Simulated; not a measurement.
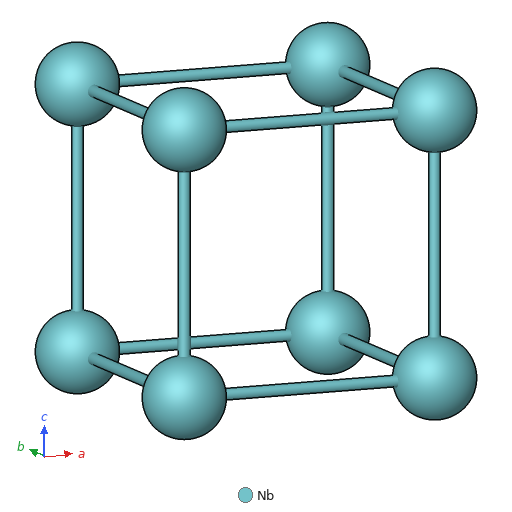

System: Nb, space group Pm-3m (No. 221). The picture shows the conventional cell.

Structure:
```
CELL_PARAMETERS angstrom
2.68615 0.00000 0.00000
0.00000 2.68615 0.00000
0.00000 0.00000 2.68615
ATOMIC_POSITIONS crystal
Nb 0.00000 0.00000 0.00000
```

One of the inputs:
```
crystal:
  lattice:
    - [2.6498468303, 0.0, 0.0]
    - [0.0, 2.6498468303, 0.0]
    - [0.0, 0.0, 2.6498468303]
  atoms:
    - { symbol: Nb, position: [0.0, 0.0, 0.0] }
hamiltonian:
  xc: pbesol
  pseudopotentials:
    kind: paw
    paw:
      Nb: "pseudopotentials/Nb.paw"
basis:
  ecutwfc: 420
  fft_grid_basis: typed
kpoints:
  mp_grid: { grid: [13, 13, 13], shift: [0, 0, 0] }
magnetization:
  spin_polarized: false
scf:
  occupations: { method: fermi_dirac, width: 0.1 }
  lower_state_search: "off"
output:
  stress: true
```

Run as:
```bash
dft run input.yaml --threads 2 --pin off --max-ram 5120MiB --backend cpu --events-out ev --progress --plain --runs-dir out
```

Calculation: plane-wave DFT, scalar-relativistic PAW made under PBE with cores redone for the functional, no dispersion; the given relaxed cell is scaled uniformly, energy at zero smearing counts from the unscaled cell, pressure at the given Fermi-Dirac smearing is positive in compression. Level: PBEsol, no spin polarisation.

```csv
setting,value
wave cutoff,420 eV
smearing width,0.1 eV
k mesh,13×13×13
```

V(given) is 19.38 Å³/atom.

Predict the energy change per atom and pressure against V/V(given). The V/V(given) takes the values 0.88, 0.92, 0.96, 1.00, 1.04, 1.08, 1.12.

A third-order Birch–Murnaghan fit gives V0 = 19.30 Å³/atom, B0 = 145 GPa and B′ = 4.0. The energy change per atom is 145 meV at V/V(given) 0.88 and 112 meV at 1.12; the lowest computed point is at V/V(given) 1.00 (0 meV). The pressure falls from 22.90 GPa at V/V(given) 0.88 to −13.20 GPa at 1.12, and changes sign near 1.00.

```json
{"V/V(given)": "0.88", "energy change per atom (meV)": "145", "pressure (GPa)": "22.90"}
{"V/V(given)": "0.92", "energy change per atom (meV)": "58", "pressure (GPa)": "13.51"}
{"V/V(given)": "0.96", "energy change per atom (meV)": "12", "pressure (GPa)": "5.84"}
{"V/V(given)": "1.00", "energy change per atom (meV)": "0", "pressure (GPa)": "-0.44"}
{"V/V(given)": "1.04", "energy change per atom (meV)": "16", "pressure (GPa)": "-5.57"}
{"V/V(given)": "1.08", "energy change per atom (meV)": "55", "pressure (GPa)": "-9.77"}
{"V/V(given)": "1.12", "energy change per atom (meV)": "112", "pressure (GPa)": "-13.20"}
```

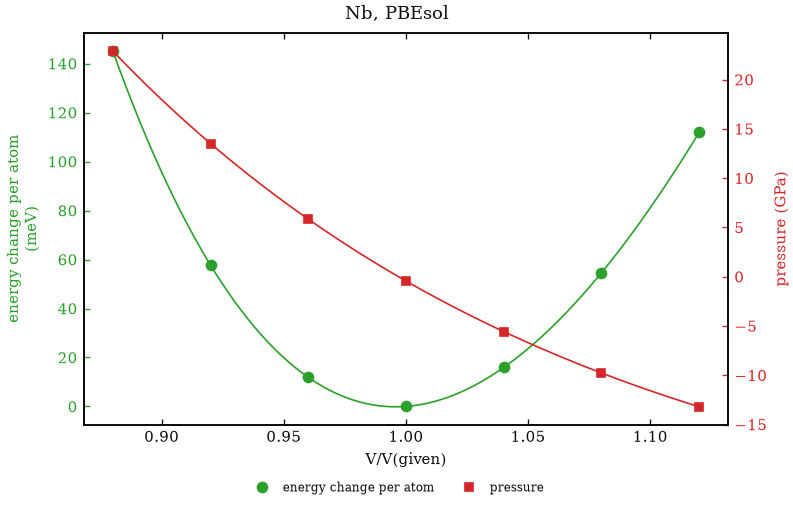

Time and hardware: 7 timed runs behind this (PBEsol equation of state) took 0.38 to 0.5 s of wall time each (median 0.41 s), on 2 threads of Intel Xeon 6975P-C (Granite Rapids). The hosts were shared with other jobs. The program was a development build.
